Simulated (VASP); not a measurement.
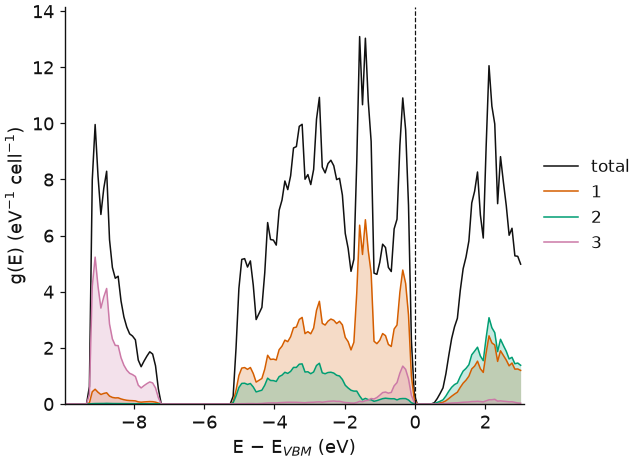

Density of states. Energies are counted from the top of the valence band. The partial curves are projected inside the PAW spheres; the rest of the total lies in parts that aren't drawn and between the spheres.

System: Sb₂Se₃, space group P2_1/m (No. 11), 10 atoms in the cell; a = 7.46 Å, b = 4.06 Å, c = 10.26 Å, α = 90.00°, β = 91.44°, γ = 90.00°.

Method: PBE, VASP PAW PBE potentials, release 64 (Sb, Se), no spin polarisation, no spin-orbit coupling, 6×8×4 k mesh in the self-consistent step, 520 eV cutoff (VASP).

Q: The numbered curves are projections. Which is which? The candidates: Sb p, Sb s, Se p.

A: 1 is Se p; 2 is Sb p; 3 is Sb s.

Q: Is there a gap at the Fermi level, and how wide?

A: There is a gap; over the k points computed it is 0.54 eV.

The density of states was taken on a 9×12×6 mesh with the tetrahedron method. Spin-orbit coupling is left out, which matters for Sb and Se. LDA, GGA and most meta-GGA functionals understate gaps. The cell was built by a generator and needn't be a form met in nature.

The VASP run behind this (10 atoms in its input) needed 3.2 min of wall time on 8 MPI ranks of Intel Xeon 6975P-C (Granite Rapids). Command: `mpirun -np 8 vasp_std > vasp.out`. The host was shared with other jobs, which can slow a run.
